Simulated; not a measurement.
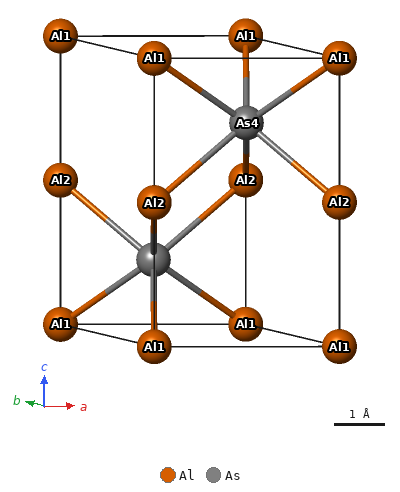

Figure 1. The input geometry of run 1 (ball-and-stick view of the cell of the calculation, seen at an oblique angle; atoms are numbered from 1 in the order of the input).

## AlAs: a failed or faulty run and its cure

System: AlAs (P6₃/mmc, 4 atoms in the cell).
Method of run 1: DFT, r2SCAN, plane waves, PAW, no spin polarisation.

The structure was built on a prototype by a generator. Some settings of this run were made unusual or wrong on purpose. The geometry comes from this level: r2SCAN. Text and figures count atoms from 1; the logs count them from 0 in places.

**Input, run 1**
```yaml
crystal:
  lattice:
    - [3.7579708945, 0.0, 0.0]
    - [-1.8789854473, 3.2544982613, 0.0]
    - [0.0, 0.0, 5.9068880427]
  atoms:
    - { symbol: Al, position: [0.0, 0.0, 0.0] }
    - { symbol: Al, position: [0.0, 0.0, 0.5] }
    - { symbol: As, position: [0.3333333333, 0.6666666667, 0.25] }
    - { symbol: As, position: [0.6666666667, 0.3333333333, 0.75] }
kpoints:
  mp_grid: { grid: [6, 6, 4] }
hamiltonian:
  xc: r2scan
scf:
  occupations: { method: fermi_dirac, width: 0.02 }
  n_extra_bands: 5
  max_iter: 87
output:
  forces: true
  stress: true
  eigenvalues: true
basis:
  ecutwfc: 160
```

Command:
```bash
dft run input.yaml --threads 4 --pin off --max-ram 3686MiB --backend cpu --events-out ev --progress --plain --runs-dir out
```

Hardware: 4 threads of Arm Neoverse V1, 24 GiB of memory available, shared host.

**Output, shortened to warnings, some set-up lines, iterations and results (run 1)**
```
Warning: basis.ecutwfc = 160 eV is below the records' recommended 500 eV, and the density's cutoff is lower with it unless basis.ecutrho_ratio is high enough to keep the records' density cutoff: compare with a run at a higher cutoff
Basis set: ecut = 160 eV, 313 PW (Γ), exchange–correlation on 64×64×100 points (64 copies of the dense FFT grid, shifted against one another)
Symmetry: 24 space group operations
k-points: 21 of 144
Initial density: superposition of atomic densities (neutral atoms: chi_scale 0, normalization atom), corrected by the library's trained network
[...]
SCF iter   1: F=—  HF=-10784.425265 eV  |F-HF|=—  |Δ(HF+E_count)|=         —  Δρ=4.74e-2  dr2=8.02e-1  dr2_τ=6.94e-2  ethr=1.77e-3  ⟨swp⟩=6.2  Hψ=2084  notcnv=0
SCF iter   2: F=—  HF=-10777.354522 eV  |F-HF|=—  |Δ(HF+E_count)|=    7.07e0  Δρ=2.49e-2  dr2=4.74e-1  dr2_τ=7.81e-3  ethr=1.77e-3  ⟨swp⟩=2.5  Hψ=1139  notcnv=0  defer=18
SCF iter   3: F=—  HF=-10776.165626 eV  |F-HF|=—  |Δ(HF+E_count)|=    1.19e0  Δρ=5.88e-3  dr2=4.53e-2  dr2_τ=1.70e-3  ethr=1.32e-3  ⟨swp⟩=2.1  Hψ=933  notcnv=0  defer=18
SCF iter   4: F=—  HF=-10776.141884 eV  |F-HF|=—  |Δ(HF+E_count)|=   2.37e-2  Δρ=1.92e-3  dr2=2.04e-3  dr2_τ=7.71e-6  ethr=1.26e-4  ⟨swp⟩=2.5  Hψ=818  notcnv=0  defer=18
SCF iter   5: F=—  HF=-10776.140985 eV  |F-HF|=—  |Δ(HF+E_count)|=   8.98e-4  Δρ=1.49e-4  dr2=2.25e-5  dr2_τ=3.38e-7  ethr=5.67e-6  ⟨swp⟩=2.3  Hψ=671  notcnv=0  defer=18
SCF iter   6: F=—  HF=-10776.141000 eV  |F-HF|=—  |Δ(HF+E_count)|=   1.42e-5  Δρ=4.60e-5  dr2=2.30e-6  dr2_τ=1.02e-8  ethr=6.26e-8  ⟨swp⟩=2.0  Hψ=655  notcnv=0  defer=18
SCF iter   7: F=-10776.141000 eV  HF=-10776.141000 eV  |F-HF|=1.09e-8  |Δ(HF+E_count)|=   3.94e-9  Δρ=6.24e-6  dr2=2.09e-8  dr2_τ=5.77e-10  ethr=2.78e-10  ⟨swp⟩=6.6  Hψ=2030  …
SCF 1 converged in 7 iterations: F = -10776.141000 eV  dr2 = 2.09e-8
SCF converged after 7 iterations
Free energy (F): -10776.141000 eV
Harris-Foulkes:  -10776.141000 eV  (|F-HF|=1.09e-8)
Internal energy: -10776.139935 eV  (E = F + TS)
E sigma→0 (E₀):  -10776.140467 eV
Entropy (-TS):   -0.001065 eV (-0.266 meV/atom)
Fermi energy:    9.610951 eV
--- Per-component energies (eV) ---
  E_band       = -614.569165
  E_kinetic    = 295.015851
  E_local      = -3735.870026  (includes V_loc(G=0)·N_el)
  E_nonlocal   = -1170.728540
  E_hartree    = 2062.377587
  E_xc         = -232.343112
  E_vxc        = -247.355505  (∫ρ·V_xc dr)
  E_paw        = -4779.650283  (= ΣΔE_a)
  E_vpaw       = 106.324750  (= ΣTr[D̂ρ^β])
  E_aug_tail   = 0.078815  (compensation charges beyond the density's cutoff)
  E_vtau       = 13.210603  (kinetic-family band-sum trace: ∫τ·v_τ [+ j·A + Jᵃ·Aᵃ] dr)
  E_ewald      = -3211.985196
  E_core_change = -3.035032  (= ΣΔE_core)
  E_smearing   = -0.001065  (= −TS)
  E_closure    = 0.000000  (closes the sum)
  Σ components = -10776.141000   (vs F -10776.141000, Δ=0.00e0)
--- Forces (eV/Å), atoms counted from 1 ---
  atom   1  Al    -0.00000000     0.00000000     0.00000000
  atom   2  Al    -0.00000000    -0.00000000     0.00000000
  atom   3  As     0.00000000    -0.00000000     0.00000000
  atom   4  As    -0.00000000     0.00000000     0.00000000
  max |Σ_I F_I| component: 1.16e-18 eV/Å
--- Stress (GPa, compression-positive) ---
       -3.232181      -0.000000       0.000000
        0.000000      -3.232181       0.000000
        0.000000       0.000000      -2.022485
  P = ⅓ Tr σ = -2.8289 GPa (-28.289 kbar)
```

What went wrong, and how is the input to be mended?

Answer. Some settings of this run were drawn to be unusual or wrong. It converged; results that depend on the unusual settings are not reference values. Warnings of the run: the cutoff is below the recommended one.

A run of the same system that converges differs from this input as follows (lines with − go, lines with + come):
```diff
-  max_iter: 87
-basis:
-  ecutwfc: 160
```

**Output, shortened to warnings, some set-up lines, iterations and results (run 2)**
```
Basis set: ecut = 500 eV, 1797 PW (Γ), exchange–correlation on 120×120×180 points (64 copies of the dense FFT grid, shifted against one another)
Symmetry: 24 space group operations
k-points: 21 of 144
Initial density: superposition of atomic densities (neutral atoms: chi_scale 0, normalization atom), corrected by the library's trained network
[...]
SCF iter   1: F=—  HF=-10811.122355 eV  |F-HF|=—  |Δ(HF+E_count)|=         —  Δρ=6.57e-3  dr2=5.66e-2  dr2_τ=1.61e-2  ethr=1.77e-3  ⟨swp⟩=6.6  Hψ=2372  notcnv=0
SCF iter   2: F=—  HF=-10811.186922 eV  |F-HF|=—  |Δ(HF+E_count)|=   6.46e-2  Δρ=3.91e-3  dr2=1.72e-2  dr2_τ=8.84e-5  ethr=1.57e-4  ⟨swp⟩=2.3  Hψ=1128  notcnv=0  defer=18
SCF iter   3: F=—  HF=-10811.182967 eV  |F-HF|=—  |Δ(HF+E_count)|=   3.96e-3  Δρ=1.43e-3  dr2=2.05e-3  dr2_τ=2.33e-5  ethr=4.78e-5  ⟨swp⟩=3.0  Hψ=904  notcnv=0  defer=18
SCF iter   4: F=—  HF=-10811.182377 eV  |F-HF|=—  |Δ(HF+E_count)|=   5.90e-4  Δρ=4.20e-4  dr2=9.18e-5  dr2_τ=2.37e-6  ethr=5.68e-6  ⟨swp⟩=2.1  Hψ=742  notcnv=0  defer=18
SCF iter   5: F=—  HF=-10811.182389 eV  |F-HF|=—  |Δ(HF+E_count)|=   1.21e-5  Δρ=1.15e-4  dr2=1.30e-5  dr2_τ=1.17e-7  ethr=2.55e-7  ⟨swp⟩=2.0  Hψ=630  notcnv=0  defer=18
SCF iter   6: F=—  HF=-10811.182388 eV  |F-HF|=—  |Δ(HF+E_count)|=   1.06e-6  Δρ=1.46e-5  dr2=1.23e-7  dr2_τ=8.37e-10  ethr=3.61e-8  ⟨swp⟩=2.0  Hψ=629  notcnv=0  defer=18
SCF iter   7: F=-10811.182388 eV  HF=-10811.182388 eV  |F-HF|=1.53e-10  |Δ(HF+E_count)|=   4.53e-8  Δρ=3.64e-6  dr2=1.20e-8  dr2_τ=4.42e-11  ethr=2.78e-10  ⟨swp⟩=8.5  Hψ=2053 …
SCF 1 converged in 7 iterations: F = -10811.182388 eV  dr2 = 1.20e-8
SCF converged after 7 iterations
Free energy (F): -10811.182388 eV
Harris-Foulkes:  -10811.182388 eV  (|F-HF|=1.53e-10)
Internal energy: -10811.180676 eV  (E = F + TS)
E sigma→0 (E₀):  -10811.181532 eV
Entropy (-TS):   -0.001712 eV (-0.428 meV/atom)
Fermi energy:    9.705284 eV
--- Per-component energies (eV) ---
  E_band       = -456.454353
  E_kinetic    = 256.804622
  E_local      = -3729.059054  (includes V_loc(G=0)·N_el)
  E_nonlocal   = -1322.336015
  E_hartree    = 2063.811104
  E_xc         = -224.033210
  E_vxc        = -234.270641  (∫ρ·V_xc dr)
  E_paw        = -4641.347882  (= ΣΔE_a)
  E_vpaw       = 433.320618  (= ΣTr[D̂ρ^β])
  E_aug_tail   = -0.000014  (compensation charges beyond the density's cutoff)
  E_vtau       = 11.466768  (kinetic-family band-sum trace: ∫τ·v_τ [+ j·A + Jᵃ·Aᵃ] dr)
  E_ewald      = -3211.985196
  E_core_change = -3.035032  (= ΣΔE_core)
  E_smearing   = -0.001712  (= −TS)
  E_closure    = -0.000000  (closes the sum)
  Σ components = -10811.182388   (vs F -10811.182388, Δ=0.00e0)
--- Forces (eV/Å), atoms counted from 1 ---
  atom   1  Al     0.00000000     0.00000000     0.00000000
  atom   2  Al     0.00000000    -0.00000000     0.00000000
  atom   3  As     0.00000000     0.00000000     0.00000000
  atom   4  As    -0.00000000     0.00000000     0.00000000
  max |Σ_I F_I| component: 6.94e-18 eV/Å
--- Stress (GPa, compression-positive) ---
        0.134611      -0.000000       0.000000
        0.000000       0.134611       0.000000
        0.000000       0.000000      -0.212250
  P = ⅓ Tr σ = 0.0190 GPa (0.190 kbar)
```

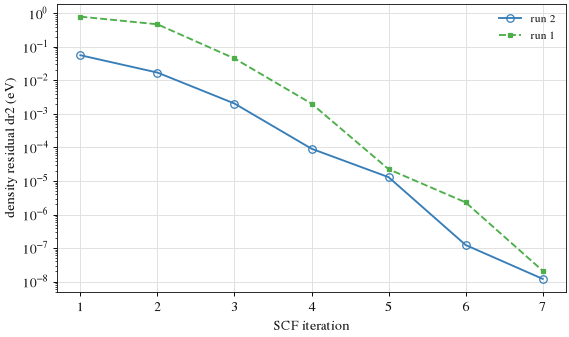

Figure 2. Convergence of the two runs: density residual dr2 against the SCF iteration. Run 2 takes 7 iterations in all, and run 1 takes 7.

**The two runs side by side**

| quantity | run 1 | run 2 |
| --- | --- | --- |
| outcome | converged | converged |
| free energy per atom (eV) | −2694.0352 | −2702.7956 |
| energy per atom, smearing taken to zero (eV) | −2694.0351 | −2702.7954 |
| gap on the mesh (eV) | 0.00 | 0.00 |
| pressure (GPa) | −2.83 | 0.02 |
| largest force (eV/Å) | 0.000 | 0.000 |
| SCF iterations | 7 | 7 |
| irreducible k-points | 21 | 21 |
| plane waves at Γ | 313 | 1797 |
| wall time (shared host) | 0.65 s | 1.8 s |

The free energy of run 2 is 8760.3 meV per atom lower, which comes mainly from the change of cutoff or grids; a solver setting shouldn't move a converged energy. The pressure goes from −2.83 to 0.02 GPa. More plane waves can only lower the energy of a fixed Hamiltonian, so the higher cutoff gives the lower value. The lower cutoff gives the lower pressure, as an incomplete plane-wave basis does (Pulay stress). The number of SCF iterations is the same. The plane waves at Γ go from 313 to 1797.
